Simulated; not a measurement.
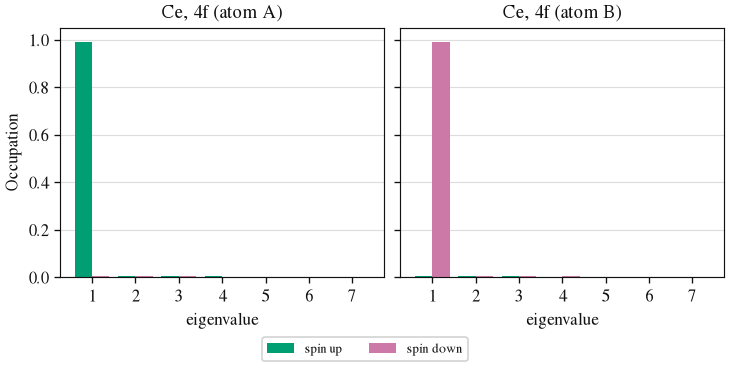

Eigenvalues of the local occupation matrix of the f shell, one panel for each unlike atom (Löwdin-orthogonalised atomic projectors). System: CeZn₃, space group Pm-3m (No. 221), 8 atoms in the cell, AuCu3 type. Level of theory: DFT PBE+U, scalar-relativistic, plane waves, PAW, Ueff = 5 eV on Ce f, spin-polarised, 6×6×3 k mesh, 420 eV cutoff.

Counting eigenvalues over 0.6 as filled, Ce (atom A) has 1 filled f state (f¹), 1 up and 0 down; the eigenvalues sum to 1.0; Ce (atom B) has 1 filled f state (f¹), 0 up and 1 down; the eigenvalues sum to 1.0.

The run may have settled in a state above the lowest, so this need not be the ground state. The structure was built from a prototype or by substitution, so it need not be a known phase.

Cost: the PBE+U single point behind this (8 atoms in its input) needed 56 s on 2 threads of Arm Neoverse V2, with a peak memory of 1 GiB. The host was shared, and the program was a development build.
